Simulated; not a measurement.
# Run report: CO, geometry relaxation

System: CO (Pm-3m, 2 atoms in the cell).
Method: DFT PBE, scalar-relativistic, plane waves, PAW, no spin polarisation.

The structure was made by swapping elements on the sites of another compound; it need not be a known phase. It belongs to a series of runs on one base structure; here: caesium chloride type (Pm-3m, No. 221). Figures and captions count atoms from 1; the log counts them from 0 in places.

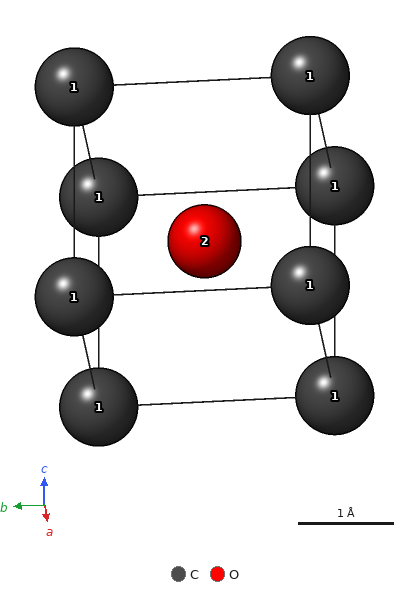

The structure as given in the input (ball-and-stick view of the cell of the calculation, seen at an oblique angle; atoms are numbered from 1 in the order of the input).

Input file:
```yaml
crystal:
  lattice:
    - [2.4978715652, 0.0, 0.0]
    - [0.0, 2.4978715652, 0.0]
    - [0.0, 0.0, 2.4978715652]
  atoms:
    - { symbol: C, position: [0.0, 0.0, 0.0] }
    - { symbol: O, position: [0.5, 0.5, 0.5] }
basis:
  ecutwfc: 420
kpoints:
  mp_grid: { grid: [22, 22, 22] }
hamiltonian:
  xc: pbe
scf:
  occupations: { method: gaussian, width: 0.1 }
output:
  forces: true
  stress: true
  eigenvalues: true
  write_density: true
  write_potential: true
  elf: true
  volumetric_format: npy
relax:
  adjacent_minimum: "off"
  f_tol: 0.01
  max_steps: 80
  cell: { stress_tol: 0.05 }
```

Launched with:
```bash
dft run input.yaml --threads 1 --pin off --max-ram 2560MiB --backend cpu --events-out ev --progress --plain --runs-dir out
```

The program's output:
```
Engine: dft, aarch64-unknown-linux-gnu
Pseudopotentials: kind: paw
Pseudopotential: C, paw, valence charge 4, recommended cutoff 420 eV (normal), C.paw
Pseudopotential: O, paw, valence charge 6, recommended cutoff 420 eV (normal), O.paw
Functional definition: PBE
  parameter kappa = 0.804
  parameter beta = 0.06672455060314922
  exchange = pbe_x(kappa = kappa, mu = beta*pi^2/3)
  correlation = pbe_c(beta = beta)
Crystal: 2 atoms, lattice volume = 15.585 Å³
Basis set: ecut = 420 eV, 305 PW (Γ), exchange–correlation on 36×36×36 points (8 copies of the dense FFT grid, shifted against one another)
Bands: 9, of which v1, the nominal top of the filled ones, is band 5 counted from 1 (4 counted from 0)
Symmetry: 48 space group operations
Space group: Pm-3m (ITA 221), of the structure as read, at distance tolerance 2.5e-5 Å
k-points: 364 of 10648
Non-local potential: C, projectors of the file, l = 0: 2, l = 1: 2, l = 2: 1
Non-local potential: O, projectors of the file, l = 0: 2, l = 1: 2, l = 2: 1
PAW form: soft (Blöchl's): semilocal exchange-correlation on the pseudo side does not see the compensation charge
PAW one-centre angular grid: C, 110 points (default); XC on 64 Gauss nodes
PAW one-centre angular grid: O, 110 points (default); XC on 64 Gauss nodes
Initial density: superposition of atomic densities (neutral atoms: chi_scale 0, normalization atom), corrected by the library's trained network
Initial wavefunctions: pseudopotential atomic-orbital guess
Functional: x = pbe(κ = 0.804, μ = 0.2195149727645171), c = pbe(β = 0.06672455060314922)
SCF iter   1: F=—  HF=-809.771117 eV  |F-HF|=—  |Δ(HF+E_count)|=         —  Δρ=9.94e-3  dr2=1.50e-2  ethr=1.77e-3  ⟨swp⟩=4.4  Hψ=18418  notcnv=0
preconditioner: auto → none  [metal: Δε(μ)=0.006 eV  Ē_g=14.322 eV  σ=0.100 eV  W_gap=0.03  n_scr=6 (ndim 8)  ℏωp=29.7 eV  f_vac=0.000  D(μ)=1.13/eV (n_scr^D=18)  sad-step TF]
SCF iter   2: F=—  HF=-809.769384 eV  |F-HF|=—  |Δ(HF+E_count)|=   1.73e-3  Δρ=5.82e-3  dr2=5.69e-3  ethr=1.50e-4  ⟨swp⟩=1.0  Hψ=6188  notcnv=0
SCF iter   3: F=—  HF=-809.768792 eV  |F-HF|=—  |Δ(HF+E_count)|=   5.91e-4  Δρ=1.36e-3  dr2=3.16e-4  ethr=5.69e-5  ⟨swp⟩=1.0  Hψ=3276  notcnv=0
SCF iter   4: F=—  HF=-809.768755 eV  |F-HF|=—  |Δ(HF+E_count)|=   3.68e-5  Δρ=8.53e-5  dr2=3.41e-7  ethr=3.16e-6  ⟨swp⟩=1.0  Hψ=3276  notcnv=0
SCF iter   5: F=—  HF=-809.768677 eV  |F-HF|=—  |Δ(HF+E_count)|=   7.81e-5  Δρ=1.18e-5  dr2=1.65e-8  ethr=3.41e-9  ⟨swp⟩=2.0  Hψ=5129  notcnv=0
SCF iter   6: F=-809.768677 eV  HF=-809.768677 eV  |F-HF|=9.39e-11  |Δ(HF+E_count)|=   5.28e-9  Δρ=7.42e-7  dr2=2.95e-11  ethr=1.65e-10  ⟨swp⟩=4.0  Hψ=14504  notcnv=0
SCF 1 converged in 6 iterations: F = -809.768677 eV  dr2 = 2.95e-11
  greatest PAW one-centre occupation: 0.893 electrons in one spin orbital (limit 2), on the O atom at site 1 (counted from 0), in its partial waves of l = 0
relax step   1: F+E_penalty+E_count = -809.76867741 eV  Δ(F+E_penalty+E_count) = +0.000e0 eV  max|allowed force component| = 8.234e-30 eV/Å  Δτ_max = 0.0000 Å  P = -0.436 GPa  Ω = 15.585 Å³  (6 SCF iters, dr2 threshold 1.00e-7 eV, accepted)
Crystal: 2 atoms, lattice volume = 15.556 Å³
Initial density: handed on by an earlier stage of this run
Initial wavefunctions: those handed on with the density
iter 1 solved again at ethr=2.48e-8 eV; its pass at ethr=3.10e-3 eV (dr2=2.48e-6 eV) is discarded
SCF iter   1: F=—  HF=-809.768996 eV  |F-HF|=—  |Δ(HF+E_count)|=         —  Δρ=1.22e-4  dr2=2.28e-6  ethr=2.48e-8  ⟨swp⟩=1.5  Hψ=21720  notcnv=0
preconditioner: auto → none  [metal: Δε(μ)=0.001 eV  Ē_g=14.314 eV  σ=0.100 eV  W_gap=0.00  n_scr=6 (ndim 8)  ℏωp=29.8 eV  f_vac=0.000  D(μ)=1.13/eV (n_scr^D=18)]
SCF iter   2: F=—  HF=-809.768917 eV  |F-HF|=—  |Δ(HF+E_count)|=   7.85e-5  Δρ=6.50e-5  dr2=8.03e-7  ethr=2.28e-8  ⟨swp⟩=2.0  Hψ=5126  notcnv=0
iter 3 did not close the SCF: its close was put off for the readings that it lacked (scf_convergence_deferred on its scf_iter line)
SCF iter   3: F=-809.768917 eV  HF=-809.768917 eV  |F-HF|=2.19e-8  |Δ(HF+E_count)|=   6.14e-8  Δρ=1.34e-5  dr2=3.26e-8  ethr=8.03e-9  ⟨swp⟩=1.0  Hψ=3276  notcnv=0
iter 4 did not close the SCF: its close was put off for the readings that it lacked (scf_convergence_deferred on its scf_iter line)
SCF iter   4: F=-809.768917 eV  HF=-809.768917 eV  |F-HF|=1.22e-10  |Δ(HF+E_count)|=  3.98e-12  Δρ=1.54e-6  dr2=1.78e-10  ethr=3.26e-10  ⟨swp⟩=1.0  Hψ=3362  notcnv=0
iter 5 did not close the SCF: its close was put off for the readings that it lacked (scf_convergence_deferred on its scf_iter line)
SCF iter   5: F=-809.768917 eV  HF=-809.768917 eV  |F-HF|=6.82e-13  |Δ(HF+E_count)|=  2.36e-10  Δρ=1.15e-7  dr2=1.34e-12  ethr=1.78e-12  ⟨swp⟩=2.3  Hψ=4914  notcnv=0
SCF iter   6: F=-809.768917 eV  HF=-809.768917 eV  |F-HF|=0.00e0  |Δ(HF+E_count)|=  2.27e-13  Δρ=7.28e-9  dr2=4.19e-15  ethr=1.00e-12  ⟨swp⟩=2.8  Hψ=10629  notcnv=0
SCF 2 converged in 6 iterations: F = -809.768917 eV  dr2 = 4.19e-15
relax step   2: F+E_penalty+E_count = -809.76891734 eV  Δ(F+E_penalty+E_count) = -2.399e-4 eV  max|allowed force component| = 6.048e-30 eV/Å  Δτ_max = 0.0000 Å  P = -0.139 GPa  Ω = 15.556 Å³  energy of the carried Pulay correction = +1.873e-4 eV  (6 SCF iters, dr2 threshold 2.00e-7 eV, accepted)
Crystal: 2 atoms, lattice volume = 15.542 Å³
iter 1 solved again at ethr=5.27e-9 eV; its pass at ethr=3.10e-3 eV (dr2=5.27e-7 eV) is discarded
SCF iter   1: F=—  HF=-809.769088 eV  |F-HF|=—  |Δ(HF+E_count)|=         —  Δρ=5.71e-5  dr2=4.82e-7  ethr=5.27e-9  ⟨swp⟩=1.5  Hψ=21752  notcnv=0
preconditioner: auto → none  [metal: Δε(μ)=0.003 eV  Ē_g=14.322 eV  σ=0.100 eV  W_gap=0.02  n_scr=6 (ndim 8)  ℏωp=29.8 eV  f_vac=0.000  D(μ)=1.13/eV (n_scr^D=18)]
SCF iter   2: F=—  HF=-809.769010 eV  |F-HF|=—  |Δ(HF+E_count)|=   7.81e-5  Δρ=3.10e-5  dr2=1.84e-7  ethr=4.82e-9  ⟨swp⟩=2.0  Hψ=5120  notcnv=0
iter 3 did not close the SCF: its close was put off for the readings that it lacked (scf_convergence_deferred on its scf_iter line)
SCF iter   3: F=-809.769010 eV  HF=-809.769010 eV  |F-HF|=6.87e-9  |Δ(HF+E_count)|=   1.50e-8  Δρ=7.43e-6  dr2=1.01e-8  ethr=1.84e-9  ⟨swp⟩=1.0  Hψ=3276  notcnv=0
iter 4 did not close the SCF: its close was put off for the readings that it lacked (scf_convergence_deferred on its scf_iter line)
SCF iter   4: F=-809.769010 eV  HF=-809.769010 eV  |F-HF|=3.67e-11  |Δ(HF+E_count)|=  1.54e-10  Δρ=8.09e-7  dr2=4.62e-11  ethr=1.01e-10  ⟨swp⟩=1.1  Hψ=3393  notcnv=0
iter 5 did not close the SCF: its close was put off for the readings that it lacked (scf_convergence_deferred on its scf_iter line)
SCF iter   5: F=-809.769010 eV  HF=-809.769010 eV  |F-HF|=2.27e-13  |Δ(HF+E_count)|=  6.75e-11  Δρ=3.91e-8  dr2=1.39e-13  ethr=1.00e-12  ⟨swp⟩=2.1  Hψ=4695  notcnv=0
SCF iter   6: F=-809.769010 eV  HF=-809.769010 eV  |F-HF|=0.00e0  |Δ(HF+E_count)|=    0.00e0  Δρ=2.51e-9  dr2=4.40e-16  ethr=1.00e-12  ⟨swp⟩=2.2  Hψ=9933  notcnv=0
SCF 3 converged in 6 iterations: F = -809.769010 eV  dr2 = 4.40e-16
relax step   3: F+E_penalty+E_count = -809.76901039 eV  Δ(F+E_penalty+E_count) = -9.305e-5 eV  max|allowed force component| = 2.383e-30 eV/Å  Δτ_max = 0.0000 Å  P = +0.000 GPa  Ω = 15.542 Å³  energy of the carried Pulay correction = +2.745e-4 eV  (6 SCF iters, accepted)
Initial wavefunctions: pseudopotential atomic-orbital guess (no wavefunctions were taken with the density)
iter 1 solved again at ethr=4.22e-7 eV; its pass at ethr=3.10e-3 eV (dr2=4.22e-5 eV) is discarded
SCF iter   1: F=—  HF=-809.768809 eV  |F-HF|=—  |Δ(HF+E_count)|=         —  Δρ=2.59e-5  dr2=1.61e-8  ethr=4.22e-7  ⟨swp⟩=2.0  Hψ=26226  notcnv=0
eigensolver tolerance schedule: the retry pair's looser diagonalisation over-reported the residual by 2618.57 of it (diagonalisation noise at 0.55 of the residual, at the tolerance the schedule requests for it); recorded, not acted on — ethr = c·dr2/N_el stays at c = 1.0e-1
preconditioner: auto → none  [metal: Δε(μ)=0.003 eV  Ē_g=14.322 eV  σ=0.100 eV  W_gap=0.01  n_scr=6 (ndim 8)  ℏωp=29.8 eV  f_vac=0.000  D(μ)=1.13/eV (n_scr^D=18)]
SCF iter   2: F=—  HF=-809.768731 eV  |F-HF|=—  |Δ(HF+E_count)|=   7.82e-5  Δρ=1.36e-5  dr2=3.89e-9  ethr=1.61e-10  ⟨swp⟩=2.0  Hψ=5156  notcnv=0
SCF iter   3: F=—  HF=-809.768731 eV  |F-HF|=—  |Δ(HF+E_count)|=   8.39e-9  Δρ=2.63e-6  dr2=5.71e-10  ethr=3.89e-11  ⟨swp⟩=2.0  Hψ=5132  notcnv=0
SCF iter   4: F=—  HF=-809.768731 eV  |F-HF|=—  |Δ(HF+E_count)|=  4.43e-12  Δρ=6.40e-7  dr2=2.20e-11  ethr=5.71e-12  ⟨swp⟩=2.0  Hψ=4988  notcnv=0
iter 5 did not close the SCF: its close was put off for the readings that it lacked (scf_convergence_deferred on its scf_iter line)
SCF iter   5: F=-809.768731 eV  HF=-809.768731 eV  |F-HF|=1.14e-12  |Δ(HF+E_count)|=  2.41e-11  Δρ=6.72e-8  dr2=1.04e-13  ethr=1.00e-12  ⟨swp⟩=1.0  Hψ=3276  notcnv=0
SCF iter   6: F=-809.768731 eV  HF=-809.768731 eV  |F-HF|=4.55e-13  |Δ(HF+E_count)|=  7.96e-13  Δρ=4.22e-9  dr2=1.10e-15  ethr=1.00e-12  ⟨swp⟩=3.0  Hψ=11010  notcnv=0
SCF 4 converged in 6 iterations: F = -809.768731 eV  dr2 = 1.10e-15
relax step   4: F+E_penalty+E_count = -809.76873123 eV  Δ(F+E_penalty+E_count) = +2.792e-4 eV  max|allowed force component| = 3.451e-31 eV/Å  Δτ_max = 0.0000 Å  P = -0.034 GPa  Ω = 15.542 Å³  stress off target by 3.36e-2 GPa  SCF on the basis re-selected at this cell (its energy is not comparable with the rows above)  (6 SCF iters)
```

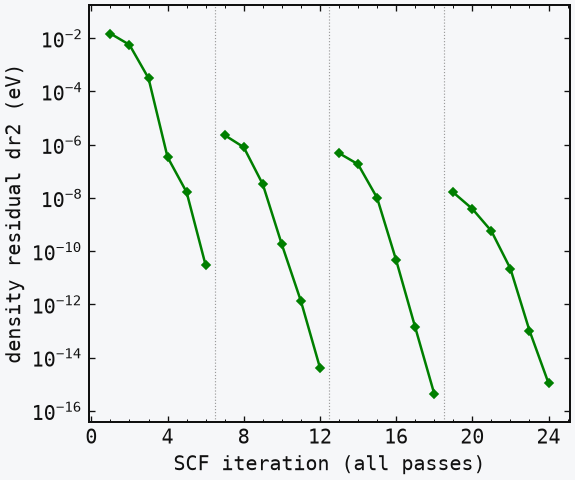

Convergence of the self-consistent field: density residual dr2 against the SCF iteration. The dotted lines part the SCF passes of the relaxation: geometry steps, rejected trials and re-solves on a re-selected basis. The passes take 6, 6, 6 and 6 iterations.

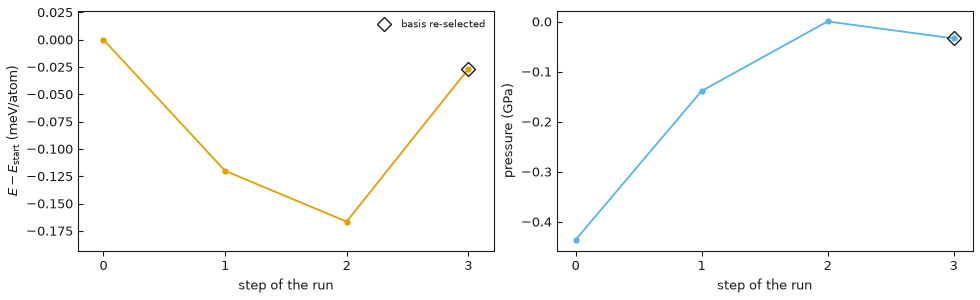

Progress of the relaxation, step by step (the first geometry is step 0 here and step 1 in the log). The atoms keep their places relative to the cell (all moves are under 0.005 Å). The energy falls by 0.2 meV per atom in 2 geometry steps. All forces vanish by symmetry, so only the cell relaxes. The pressure goes from −0.44 to −0.03 GPa. A last SCF at the same geometry on a re-selected plane-wave basis shifts the energy by +0.1 meV per atom.

```
basis re-selected at this cell: Δ(F+E_penalty+E_count) = +2.792e-4 eV, ΔP = -0.034 GPa vs the last step (what re-selecting the basis moved, of the pressure what is left beyond the Pulay correction that the steps carried, after the strain that the cell walked since its last selection, with what the two solves' SCF thresholds leave and, on support functions, any second-order correction that the steps lacked; it is no measure of the basis error at this ecutwfc). This SCF's stress stands 3.36e-2 GPa from its target on what of the cell is left free (relax.cell.stress_tol is 5.00e-2 GPa) and its largest allowed force component is 3.45e-31 eV/Å (relax.f_tol is 1.00e-2 eV/Å): within both
SCF converged after 6 iterations
Free energy (F): -809.768731 eV
Harris-Foulkes:  -809.768731 eV  (|F-HF|=4.55e-13)
Internal energy: -809.763095 eV  (E = F + TS)
E sigma→0 (E₀):  -809.765913 eV
Entropy (-TS):   -0.005636 eV (-2.818 meV/atom)
Fermi energy:    7.580798 eV
--- Per-component energies (eV) ---
  E_band       = 2.458490
  E_kinetic    = 241.496898
  E_local      = -312.405199  (includes V_loc(G=0)·N_el)
  E_nonlocal   = 78.012036
  E_hartree    = 89.912399
  E_xc         = -117.260120
  E_vxc        = -147.635522  (∫ρ·V_xc dr)
  E_paw        = -252.811164  (= ΣΔE_a)
  E_vpaw       = -36.836683  (= ΣTr[D̂ρ^β])
  E_aug_tail   = 0.002161  (compensation charges beyond the density's cutoff)
  E_ewald      = -536.710107
  E_smearing   = -0.005636  (= −TS)
  E_closure    = 0.000000  (closes the sum)
  Σ components = -809.768731   (vs F -809.768731, Δ=0.00e0)
--- Forces (eV/Å), atoms counted from 1 ---
  atom   1  C     -0.00000000    -0.00000000     0.00000000
  atom   2  O      0.00000000     0.00000000    -0.00000000
  max |Σ_I F_I| component: 4.77e-31 eV/Å
--- Stress (GPa, compression-positive) ---
       -0.033557      -0.000000       0.000000
       -0.000000      -0.033557      -0.000000
        0.000000      -0.000000      -0.033557
  P = ⅓ Tr σ = -0.0336 GPa (-0.336 kbar)
--- Band table (eV; the first three rows and the last of 364) ---
  k-point 0: bands = ["-13.0167", "0.2513", "4.9775", "4.9775", "4.9775", "12.6666", "12.6666", "12.6666", "21.8254"]
  k-point 1: bands = ["-12.9861", "0.1631", "4.9840", "5.0032", "5.0032", "12.5791", "12.6370", "12.6370", "21.8743"]
  k-point 2: bands = ["-12.8950", "-0.0960", "5.0118", "5.0795", "5.0795", "12.3305", "12.5487", "12.5487", "22.0210"]
  k-point 363: bands = ["-8.5424", "2.2892", "3.7449", "3.7449", "3.7449", "5.9467", "5.9467", "5.9467", "30.3836"]
--- Relaxed structure (3 steps of the walk, 3 accepted, 1 SCFs on fresh bases) ---
  F+E_penalty+E_count = -809.76873123 eV   max|allowed force component| = 3.451e-31 eV/Å   (the final SCF, on the basis selected at the relaxed cell)
  cell:  # Å, volume = 15.5422 Å³
    - [2.495574898024041, -1.283953296258157e-34, 0.0]
    - [-1.283953296258157e-34, 2.495574898024041, -2.0061770254033702e-36]
    - [0.0, -2.0061770254033702e-36, 2.495574898024041]
  atoms:
    - { symbol: C, position: [-1.6063091900745824e-36, 2.509858109462316e-37, 1.0039432438258325e-37] }
    - { symbol: O, position: [0.5, 0.5, 0.5] }
```

Trajectory as extended XYZ (Å, eV, eV/Å), 4 frames, from step=1 to step=4:
```
2
Lattice="2.4979 0.0000 0.0000 0.0000 2.4979 0.0000 0.0000 0.0000 2.4979" Properties=species:S:1:pos:R:3:forces:R:3 step=1 energy=-809.76868 pressure_GPa=-0.44
C     0.0000    0.0000    0.0000    0.0000   0.0000   0.0000
O     1.2489    1.2489    1.2489    0.0000   0.0000   0.0000
2
Lattice="2.4963 0.0000 0.0000 0.0000 2.4963 0.0000 0.0000 0.0000 2.4963" Properties=species:S:1:pos:R:3:forces:R:3 step=2 energy=-809.76892 pressure_GPa=-0.14
C     0.0000    0.0000    0.0000    0.0000   0.0000   0.0000
O     1.2482    1.2482    1.2482    0.0000   0.0000   0.0000
2
Lattice="2.4956 0.0000 0.0000 0.0000 2.4956 0.0000 0.0000 0.0000 2.4956" Properties=species:S:1:pos:R:3:forces:R:3 step=3 energy=-809.76901 pressure_GPa=0.00
C     0.0000    0.0000    0.0000    0.0000   0.0000   0.0000
O     1.2478    1.2478    1.2478    0.0000   0.0000   0.0000
2
Lattice="2.4956 0.0000 0.0000 0.0000 2.4956 0.0000 0.0000 0.0000 2.4956" Properties=species:S:1:pos:R:3:forces:R:3 step=4 energy=-809.76873 pressure_GPa=-0.03
C     0.0000    0.0000    0.0000    0.0000   0.0000   0.0000
O     1.2478    1.2478    1.2478    0.0000   0.0000   0.0000
```

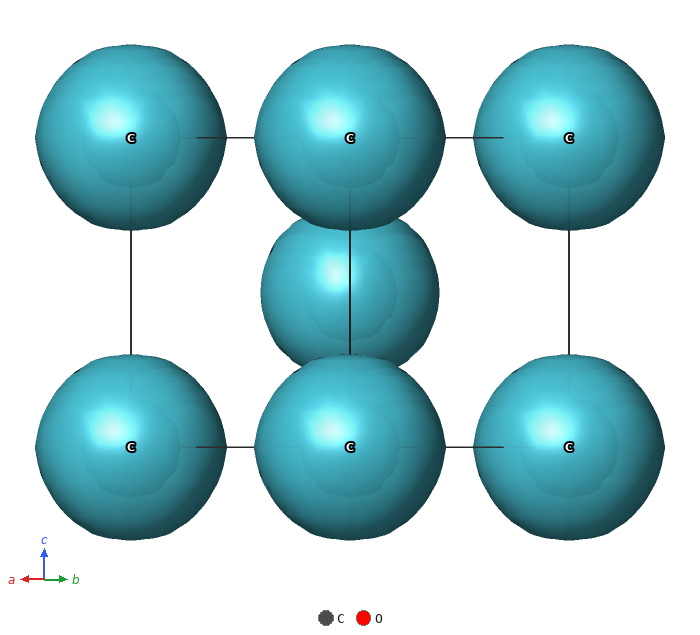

Isosurface of the electron localisation function at 0.75 (cyan), seen along [110]. Only the valence region is drawn (cores and ρ < 0.01 e/Å³ removed). Sticks mark near contacts. The outline is the cell set on symmetry axes. Along the contacts the grid gives the following. The fields are those of the smooth PAW valence density.

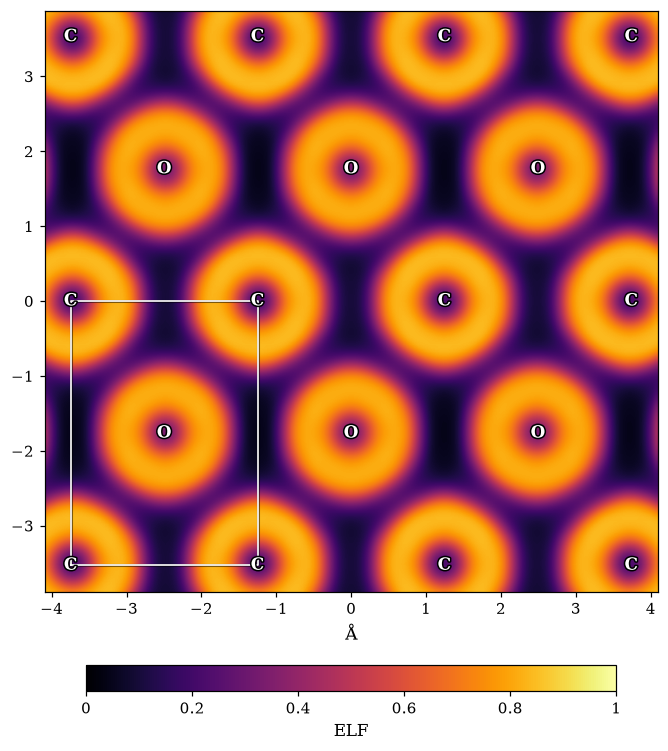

ELF on the (011̄) plane of the conventional cell.

Results in brief:

| quantity | value |
| --- | --- |
| outcome | converged |
| space group (tolerance 0.01 Å) | Pm-3m (221) |
| electrons treated | 10 |
| free energy | −809.7687 eV |
| Fermi energy | 7.581 eV |
| gap on the k-point mesh | none (metallic) |
| pressure | −0.03 GPa |
| final volume | 15.54 Å³ |
| largest force (length of the vector) at the end | under 0.001 eV/Å |
| final cell | a = 2.496 Å, b = 2.496 Å, c = 2.496 Å, α = 90.00°, β = 90.00°, γ = 90.00° |
| hardware | 1 thread of Arm Neoverse V1, 112 GiB of memory available, shared host |
| wall time | 19 s |
| peak memory | 0.34 GiB |
